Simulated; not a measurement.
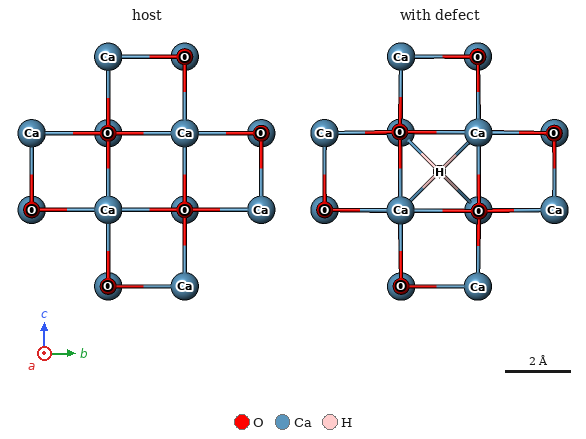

Left: perfect CaO. Right: the same region with one point defect, after relaxing the atoms in a supercell of 64 sites. A ball-and-stick model of the atoms within 4.6 Å of one point, in a slice 5.0 Å thick across the line of sight, seen along the a axis.

Computed with an electronic-structure code, DFT, PBEsol, PAW, plane waves. Settings: plane-wave cutoff 420 eV; k-point mesh 1 × 1 × 1; mesh shifted by (0.25, 0.25, 0.25); collinear spin. Fermi-Dirac smearing of 0.01 eV. The axes drawn are those of the host's conventional cell.

What kind of defect was made?

An extra hydrogen atom is put between the host's atoms (an interstitial).

The charge state of the cell is 0.

How does the lattice respond?

The H atom starts at a place that has, in the undisturbed host, about 4 Ca at 2.06 to 2.07 Å, 4 O at 2.06 to 2.07 Å around it and ends with 4 Ca at 2.10 Å, 4 O at 2.14 Å. Of the host's atoms, an oxygen atom moves furthest from its site, by 0.07 Å. The cell's net moment is 1.00 μB.

Time and hardware: the run behind this (65 atoms in its input, 3 SCF iterations) took 4.7 s on one NVIDIA GB200 GPU, with 8 threads of Arm Neoverse V2. The machine was shared, and the program was a development build.
